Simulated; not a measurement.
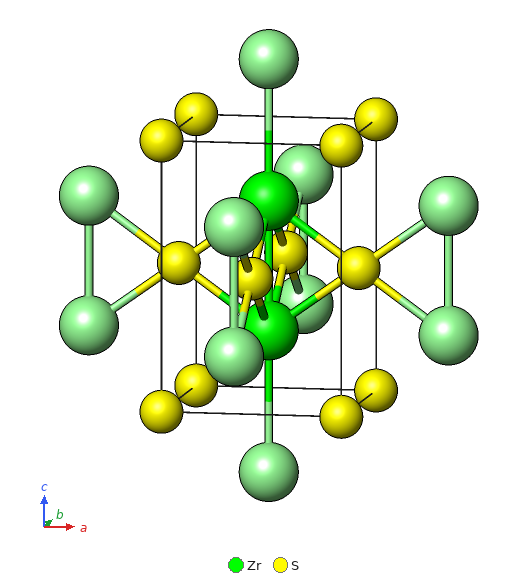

Crystal structure, ball-and-stick style, seen slightly off an axis. The conventional unit cell is outlined; an atom on or near a face, edge or corner is repeated at each equivalent position. Every bond is drawn to its end, so some atoms lie outside the box, in fainter colours. Cell: a = 4.11 Å, b = 4.11 Å, c = 6.16 Å, α = 90.00°, β = 90.00°, γ = 90.00°.

The structure was taken from a random cell made by a generator, so it need not be a real form of the compound. Earlier steps of the study may have refined or changed the cell and positions. It was run through an electronic-structure code as a DFT input.

> Caption:

The formula is Zr$_{2}$S$_{3}$. The atoms follow space group P4/mmm (No. 123); the Bravais lattice is primitive tetragonal. It has 5 atoms to the cell (2 Zr, 3 S). As the bonds are drawn, the neighbour counts come to Zr 6 and S 0 to 4 (mean 2.7).

Electronic-structure method: DFT PBE, scalar-relativistic, plane waves, PAW. Parameters: an energy cutoff of 420 eV, k-point mesh 10×10×6, Gaussian smearing of 0.1 eV, no spin polarisation.

> Is the electronic structure metallic or gapped?

No gap: in this calculation bands cross the Fermi level.

> List the Bader charges.

Zr +1.62 e; S -1.18 to -1.02 e.

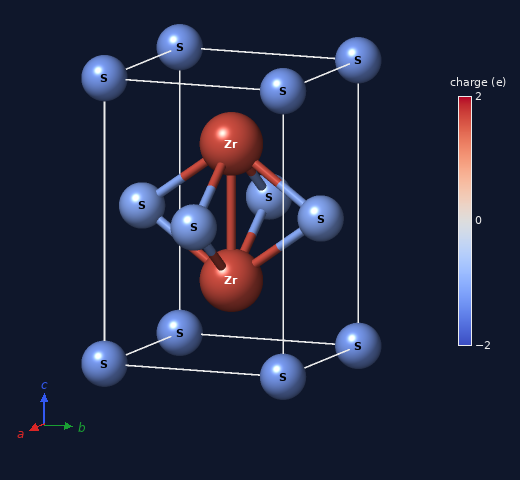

The atoms coloured by those charges. The run's cell of 5 atoms is drawn.

> Do the forces and the stress vanish for this geometry?

Yes. All forces vanish to within 0.01 eV/Å. The pressure is 0.0 GPa, close to zero.

The PBE single point behind this (5 atoms in its input) needed 71 s of wall time on one thread of Arm Neoverse V1, with a peak memory of 0.56 GiB. Launch command: `dft run input.yaml --threads 1 --pin off --max-ram 2048MiB --backend cpu --events-out ev --progress --plain --runs-dir out`. The host was shared with other jobs. The program was a development build.
